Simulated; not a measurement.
# What a change does: single-point calculation on B3N2

System: B3N2 (Pm-3m, 5 atoms in the cell).
Method of run 1: DFT PBE, scalar-relativistic, plane waves, PAW, spin-polarised.

The structure was made by a generator, so it may or may not be a known phase. Text and figures count atoms from 1; the logs count them from 0 in places.

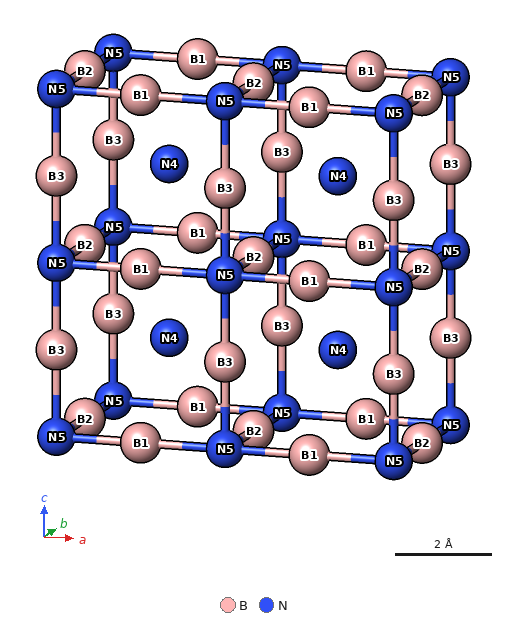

The structure as given in the input (ball-and-stick view of the cell of the calculation, repeated 2 × 1 × 2, seen slightly off an axis; atoms are numbered from 1 in the order of the input). An atom can appear more than once, as a periodic image.

Input file, run 1:
```yaml
crystal:
  lattice:
    - [3.72146629, 0.0, 0.0]
    - [0.0, 3.72146629, 0.0]
    - [0.0, 0.0, 3.72146629]
  atoms:
    - { symbol: B, position: [0.5, 0.0, 0.0] }
    - { symbol: B, position: [0.0, 0.5, 0.0] }
    - { symbol: B, position: [0.0, 0.0, 0.5] }
    - { symbol: "N", position: [0.5, 0.5, 0.5], spin: 1.0 }
    - { symbol: "N", position: [0.0, 0.0, 0.0], spin: 1.0 }
basis:
  ecutwfc: 420
kpoints:
  mp_grid: { grid: [6, 6, 6] }
hamiltonian:
  xc: pbe
scf:
  occupations: { method: gaussian, width: 0.1 }
  lower_state_search: "off"
output:
  forces: true
  stress: true
  eigenvalues: true
  populations: true
magnetization:
  spin_polarized: true
```

Command:
```bash
dft run input.yaml --threads 1 --pin off --max-ram 2560MiB --backend cpu --events-out ev --progress --plain --runs-dir out
```

Hardware: 1 thread of Intel Xeon @ 2.50GHz (Skylake/Cascade Lake), 189 GiB of memory available, shared host.

Output, shortened to warnings, some set-up lines, iterations and results (run 1):
```
Basis set: ecut = 420 eV, 1021 PW (Γ), exchange–correlation on 50×50×50 points (8 copies of the dense FFT grid, shifted against one another)
Symmetry: 48 space group operations
k-points: 20 of 216
[...]
SCF iter   1: F=—  HF=-1221.585358 eV  |F-HF|=—  |Δ(HF+E_count)|=         —  Δρ=4.02e-2 (↑2.88e-2 ↓4.02e-2)  dr2=5.43e-1  dr2_m=4.61e-1  M=0.596 μB ∫|m|=0.668 μB  β_m=0.30  …
SCF iter   2: F=—  HF=-1221.681013 eV  |F-HF|=—  |Δ(HF+E_count)|=   9.57e-2  Δρ=2.78e-2 (↑2.52e-2 ↓2.78e-2)  dr2=2.03e-1  dr2_m=2.77e-1  M=0.577 μB ∫|m|=0.607 μB  β_m=0.30  …
SCF iter   3: F=—  HF=-1221.746675 eV  |F-HF|=—  |Δ(HF+E_count)|=   6.57e-2  Δρ=2.06e-2 (↑2.06e-2 ↓1.83e-2)  dr2=3.67e-2  dr2_m=1.66e-1  M=0.566 μB ∫|m|=0.580 μB  β_m=0.30  …
SCF iter   4: F=—  HF=-1221.799060 eV  |F-HF|=—  |Δ(HF+E_count)|=   5.24e-2  Δρ=1.57e-2 (↑1.43e-2 ↓1.57e-2)  dr2=3.96e-2  dr2_m=1.01e-1  M=0.552 μB ∫|m|=0.558 μB  β_m=0.30  …
SCF iter   5: F=—  HF=-1221.825777 eV  |F-HF|=—  |Δ(HF+E_count)|=   2.67e-2  Δρ=1.16e-2 (↑1.16e-2 ↓1.16e-2)  dr2=3.52e-4  dr2_m=6.36e-2  M=0.539 μB ∫|m|=0.542 μB  β_m=0.30  …
[... 9 lines ...]
SCF iter  15: F=-1221.884201 eV  HF=-1221.884201 eV  |F-HF|=1.37e-8  |Δ(HF+E_count)|=   1.71e-6  Δρ=4.52e-6 (↑4.52e-6 ↓3.58e-6)  dr2=1.79e-9  dr2_m=7.53e-9  M=0.485 μB …
SCF iter  16: F=-1221.884201 eV  HF=-1221.884201 eV  |F-HF|=1.42e-9  |Δ(HF+E_count)|=   2.98e-8  Δρ=1.52e-6 (↑1.52e-6 ↓1.41e-6)  dr2=7.75e-11  dr2_m=1.00e-9  M=0.486 μB …
SCF iter  17: F=-1221.884201 eV  HF=-1221.884201 eV  |F-HF|=1.53e-10  |Δ(HF+E_count)|=   3.21e-9  Δρ=5.30e-7 (↑5.30e-7 ↓5.18e-7)  dr2=2.84e-11  dr2_m=1.27e-10  M=0.486 μB …
SCF iter  18: F=-1221.884201 eV  HF=-1221.884201 eV  |F-HF|=1.53e-10  |Δ(HF+E_count)|=  4.37e-10  Δρ=2.75e-7 (↑2.75e-7 ↓2.55e-7)  dr2=1.76e-10  dr2_m=1.49e-12  M=0.486 μB …
SCF 1 converged in 18 iterations: F = -1221.884201 eV  dr2 = 1.76e-10
SCF converged after 18 iterations
Magnetization: 0.4857 μB (9.7428 up, 9.2572 down)
Absolute magnetization: 0.4857 μB (∫|ρ↑−ρ↓|, with the PAW one-centre terms)
Spin contamination: 0.0004 ħ² per cell (⟨S²⟩ above its minimum at these occupations)
Per-site moments (μB) at R_I (Å): [(0.049378300742252176, 0.7675524223125001), (0.04937830074225223, 0.7675524223125001), (0.04937830074225216, 0.7675524223125001), (0.11031159558641979, 1.0854830454666589), (0.022598642385609786, 0.7675524223125001)]
Free energy (F): -1221.884201 eV
Harris-Foulkes:  -1221.884201 eV  (|F-HF|=1.53e-10)
Internal energy: -1221.869480 eV  (E = F + TS)
E sigma→0 (E₀):  -1221.876840 eV
Entropy (-TS):   -0.014721 eV (-2.944 meV/atom)
Fermi energy:    6.088814 eV
--- Per-component energies (eV) ---
  E_band       = -15.686569
  E_kinetic    = 348.677869
  E_local      = -468.574120  (includes V_loc(G=0)·N_el)
  E_nonlocal   = 135.130403
  E_hartree    = 128.146135
  E_xc         = -200.507561
  E_vxc        = -246.129500  (∫ρ·V_xc dr)
  E_paw        = -485.506091  (= ΣΔE_a)
  E_vpaw       = -41.083444  (= ΣTr[D̂ρ^β])
  E_aug_tail   = 0.000159  (compensation charges beyond the density's cutoff)
  E_ewald      = -679.236274
  E_smearing   = -0.014721  (= −TS)
  E_closure    = -0.000000  (closes the sum)
  Σ components = -1221.884201   (vs F -1221.884201, Δ=0.00e0)
--- Forces (eV/Å), atoms counted from 1 ---
  atom   1  B     -0.00000000     0.00000000    -0.00000000
  atom   2  B      0.00000000     0.00000000     0.00000000
  atom   3  B      0.00000000    -0.00000000     0.00000000
  atom   4  N      0.00000000    -0.00000000    -0.00000000
  atom   5  N     -0.00000000     0.00000000    -0.00000000
  max |Σ_I F_I| component: 2.86e-30 eV/Å
--- Stress (GPa, compression-positive) ---
      -29.017543      -0.000000       0.000000
        0.000000     -29.017543       0.000000
        0.000000       0.000000     -29.017543
  P = ⅓ Tr σ = -29.0175 GPa (-290.175 kbar)
--- Löwdin populations: 5 sites ---
  site symbol       q [e]    m [muB]
     0      B      2.7602     0.1103
     1      B      2.7602     0.1103
     2      B      2.7602     0.1103
     3      N      5.4047     0.1248
     4      N      5.2269     0.0242
  spilling = 0.004625 (of n_electrons = 19.000000)
```

For run 2 the input was changed thus:
```diff
-    - { symbol: "N", position: [0.5, 0.5, 0.5], spin: 1.0 }
-    - { symbol: "N", position: [0.0, 0.0, 0.0], spin: 1.0 }
+    - { symbol: "N", position: [0.5, 0.5, 0.5] }
+    - { symbol: "N", position: [0.0, 0.0, 0.0] }
-  populations: true
-magnetization:
-  spin_polarized: true
```

How does run 2 compare with run 1?

With the same functional and potentials, run 2 lies 0.6 meV per atom higher. The SCF takes 6 iterations against 18. On the same kind of shared host run 2 took about 0.27 times as long.

Output, shortened to warnings, some set-up lines, iterations and results (run 2):
```
Basis set: ecut = 420 eV, 1021 PW (Γ), exchange–correlation on 50×50×50 points (8 copies of the dense FFT grid, shifted against one another)
Symmetry: 48 space group operations
k-points: 20 of 216
Initial density: superposition of atomic densities (neutral atoms: chi_scale 0, normalization atom), corrected by the library's trained network
[...]
SCF iter   1: F=—  HF=-1221.911969 eV  |F-HF|=—  |Δ(HF+E_count)|=         —  Δρ=1.69e-2  dr2=2.41e-1  ethr=1.77e-3  ⟨swp⟩=4.5  Hψ=1387  notcnv=0
SCF iter   2: F=—  HF=-1221.896515 eV  |F-HF|=—  |Δ(HF+E_count)|=   1.55e-2  Δρ=1.20e-2  dr2=1.27e-1  ethr=1.27e-3  ⟨swp⟩=1.0  Hψ=460  notcnv=0
SCF iter   3: F=—  HF=-1221.881228 eV  |F-HF|=—  |Δ(HF+E_count)|=   1.53e-2  Δρ=1.94e-3  dr2=1.63e-3  ethr=6.69e-4  ⟨swp⟩=1.9  Hψ=343  notcnv=0
SCF iter   4: F=—  HF=-1221.881040 eV  |F-HF|=—  |Δ(HF+E_count)|=   1.88e-4  Δρ=3.47e-4  dr2=1.59e-5  ethr=8.58e-6  ⟨swp⟩=2.1  Hψ=415  notcnv=0  defer=1
SCF iter   5: F=—  HF=-1221.881144 eV  |F-HF|=—  |Δ(HF+E_count)|=   1.04e-4  Δρ=4.02e-5  dr2=4.87e-7  ethr=8.37e-8  ⟨swp⟩=2.0  Hψ=473  notcnv=0  defer=14
SCF iter   6: F=-1221.881145 eV  HF=-1221.881145 eV  |F-HF|=6.20e-10  |Δ(HF+E_count)|=   7.07e-7  Δρ=2.15e-6  dr2=1.36e-9  ethr=5.26e-10  ⟨swp⟩=6.8  Hψ=1426  notcnv=0
SCF 1 converged in 6 iterations: F = -1221.881145 eV  dr2 = 1.36e-9
SCF converged after 6 iterations
Free energy (F): -1221.881145 eV
Harris-Foulkes:  -1221.881145 eV  (|F-HF|=6.20e-10)
Internal energy: -1221.849416 eV  (E = F + TS)
E sigma→0 (E₀):  -1221.865281 eV
Entropy (-TS):   -0.031729 eV (-6.346 meV/atom)
Fermi energy:    6.095286 eV
--- Per-component energies (eV) ---
  E_band       = -15.640166
  E_kinetic    = 348.677818
  E_local      = -468.576778  (includes V_loc(G=0)·N_el)
  E_nonlocal   = 135.109276
  E_hartree    = 128.163189
  E_xc         = -200.482313
  E_vxc        = -246.096657  (∫ρ·V_xc dr)
  E_paw        = -485.504494  (= ΣΔE_a)
  E_vpaw       = -41.080318  (= ΣTr[D̂ρ^β])
  E_aug_tail   = 0.000159  (compensation charges beyond the density's cutoff)
  E_ewald      = -679.236274
  E_smearing   = -0.031729  (= −TS)
  E_closure    = 0.000000  (closes the sum)
  Σ components = -1221.881145   (vs F -1221.881145, Δ=0.00e0)
--- Forces (eV/Å), atoms counted from 1 ---
  atom   1  B     -0.00000000    -0.00000000    -0.00000000
  atom   2  B     -0.00000000     0.00000000    -0.00000000
  atom   3  B     -0.00000000     0.00000000     0.00000000
  atom   4  N      0.00000000    -0.00000000     0.00000000
  atom   5  N     -0.00000000    -0.00000000    -0.00000000
  max |Σ_I F_I| component: 1.56e-29 eV/Å
--- Stress (GPa, compression-positive) ---
      -29.028181      -0.000000       0.000000
       -0.000000     -29.028181       0.000000
        0.000000       0.000000     -29.028181
  P = ⅓ Tr σ = -29.0282 GPa (-290.282 kbar)
```

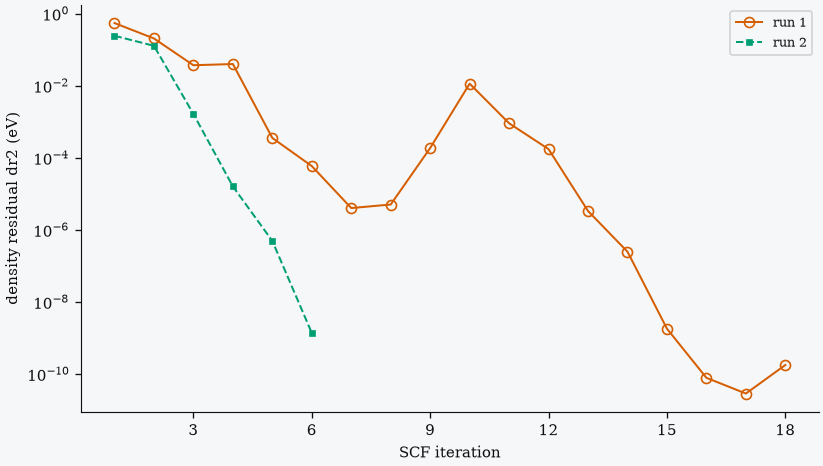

Convergence of the two runs: density residual dr2 against the SCF iteration. Run 1 takes 18 iterations in all, and run 2 takes 6.

The two runs side by side:

| quantity | run 1 | run 2 |
| --- | --- | --- |
| outcome | converged | converged |
| free energy per atom (eV) | −244.3768 | −244.3762 |
| energy per atom, smearing taken to zero (eV) | −244.3754 | −244.3731 |
| gap on the mesh (eV) | 0.00 | 0.00 |
| net moment of the cell (μB) | 0.49 | – |
| absolute moment of the cell (μB) | 0.49 | – |
| pressure (GPa) | −29.02 | −29.03 |
| largest force (eV/Å) | 0.000 | 0.000 |
| SCF iterations | 18 | 6 |
| irreducible k-points | 20 | 20 |
| plane waves at Γ | 1021 | 1021 |
| wall time (shared host) | 10 s | 2.8 s |

For both runs: The cell is under a tension of 29 GPa at this level, so it is not at its volume of zero pressure. For run 2: The cell holds an odd number of electrons but the run has no spin polarisation.
